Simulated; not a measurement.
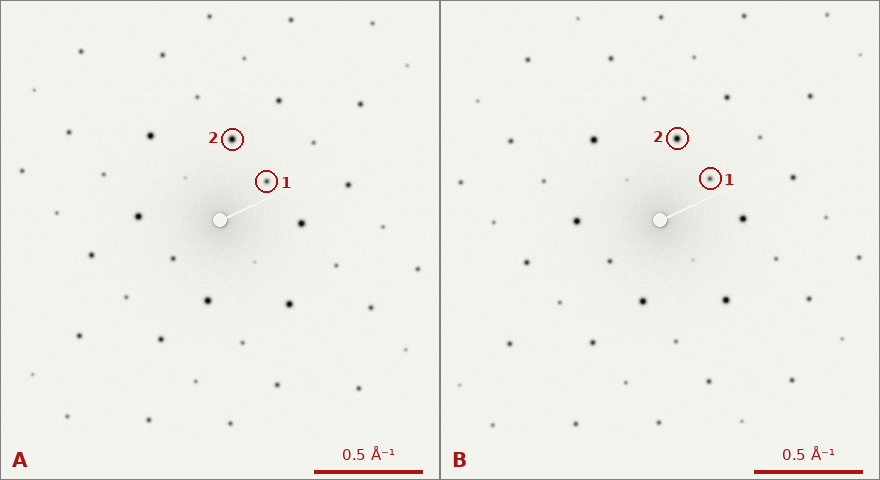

Kinematic electron diffraction patterns (300 kV, B = 0.5 Å², same scale) along [110] of the run's own cell, for the start and the end of one relaxation of YSi2 with the program, DFT PBE, scalar-relativistic, plane waves, PAW. k mesh 10×10×8. The start is a known structure type, and the relaxation ends in the nearest stationary point of its symmetry, not necessarily the ground state. Spot 1 is -1 1 0 and spot 2 is -1 1 1 in both.

Start structure:

```
CELL_PARAMETERS angstrom
3.84057 0.00000 0.00000
-1.92028 3.32603 0.00000
0.00000 0.00000 4.15842
ATOMIC_POSITIONS crystal
Y 0.00000 0.00000 0.00000
Si 0.33333 0.66667 0.50000
Si 0.66667 0.33333 0.50000
```

> Which pattern belongs to the start structure, and which to the relaxed one?

B is the start: its cell gives d(1) = 3.326 Å, d(2) = 2.597 Å and an angle of 38.7°. A is the relaxed structure, with d(1) = 3.556 Å (+6.9 %), d(2) = 2.644 Å (+1.8 %) and 42.0°.

> What did the relaxation do to the structure and the energy?

The volume changed by +8.7 % to 19.25 Å³ an atom; the fractional coordinates hardly changed; the space group stayed P6/mmm (No. 191); the free energy fell by 110 meV an atom. Relaxed cell: a = 4.106 Å, b = 4.106 Å, c = 3.955 Å, α = 90.00°, β = 90.00°, γ = 120.00°.

The PBE cell relaxation behind this (3 atoms in its input) took 17 s of wall time on 2 threads of Arm Neoverse V1, with a peak memory of 0.36 GiB. Launch command: `dft run input.yaml --threads 2 --pin off --max-ram 2662MiB --backend cpu --events-out ev --progress --plain --runs-dir out`. The host was shared, and the program was a development build.
